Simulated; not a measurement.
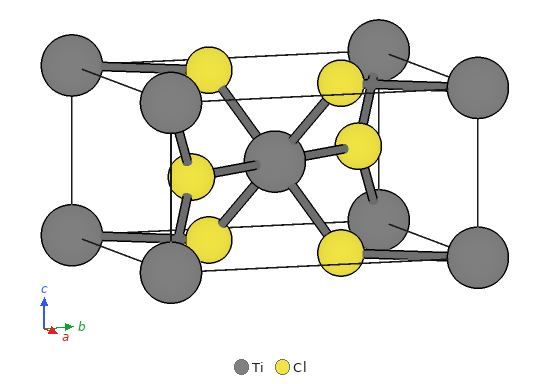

Ball-and-stick representation of a periodic structure, projected slightly off an axis. One conventional unit cell is framed, with atoms on its boundary repeated. Cell: a = 5.96 Å, b = 6.62 Å, c = 3.48 Å, α = 90.00°, β = 90.00°, γ = 90.00°.

Origin: a generated cell, made by putting these elements into a known structure type (the compound may or may not exist in this form); unrelaxed. A calculation with the program used it as input.

Characterise what is shown.

Its composition is TiCl2. The atoms follow space group Pnnm (No. 58); the Bravais lattice is primitive orthorhombic. Content of the cell: 2 Ti, 4 Cl (Z = 2). The neighbours of Ti are six Cl in a distorted octahedral arrangement at about 2.4 to 2.9 Å. Each Cl has three Ti at about 2.4 to 2.9 Å. Not all metal-metal contacts are counted. The bonds build a three-dimensional framework.

Results below were computed with DFT, PAW plane waves, PBE, spin-orbit; the settings were a kinetic-energy cutoff of 420 eV, k-points about 0.36 Å⁻¹ apart, Fermi-Dirac smearing of 0.015 eV, spinor wavefunctions.

Which atoms carry magnetic moments in this run, and how do they order?

The state reached is ferromagnetic. Sizes: Ti 1.4 μB; net moment 4.0 μB in the run's cell of 6 atoms.

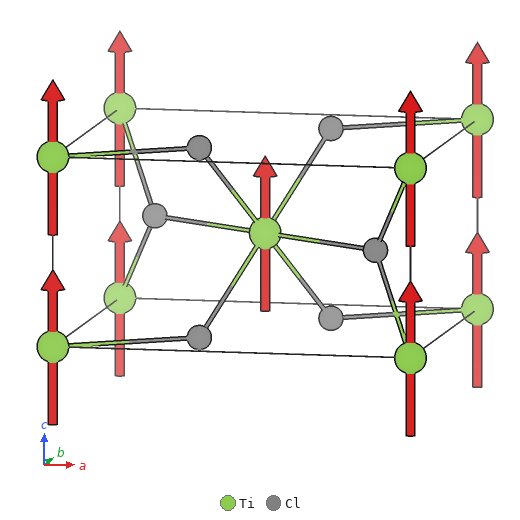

Site moments above 0.25 μB as arrows, small induced ones on non-metal atoms left out (red along the largest or up, blue against, purple across). The run's cell of 6 atoms is drawn, so axes and origin can differ from the first picture.

Metal or not?

A metal: bands cross the Fermi level.

State the Bader charges by element.

Ti +1.48 e; Cl -0.74 e.

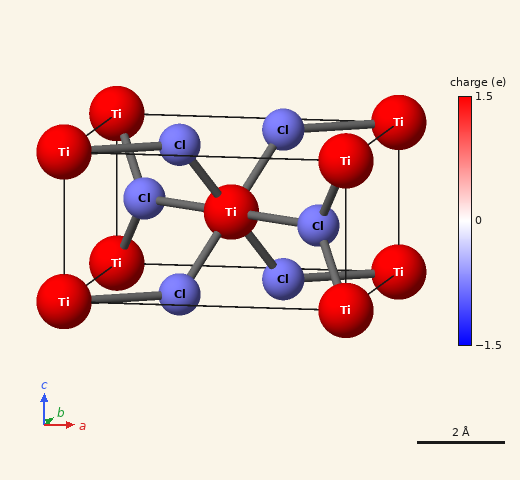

The atoms coloured by those charges. The run's cell of 6 atoms is drawn, so axes and origin can differ from the first picture.

Has the structure come to rest?

No. The largest force is 1.16 eV/Å, on Cl. The pressure is 2.1 GPa. The stress isn't hydrostatic: its largest component is 4.7 GPa in size.

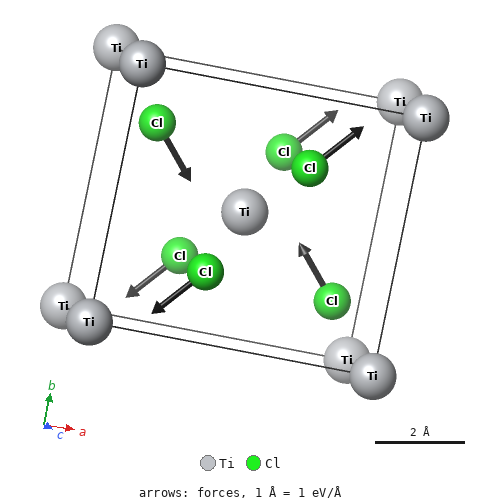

The forces as arrows. The run's cell of 6 atoms is drawn, so axes and origin can differ from the first picture.

Timing: the run behind this (6 atoms in its input) took 1.7 min of wall time on 2 threads (processor not recorded). The program was a development build.
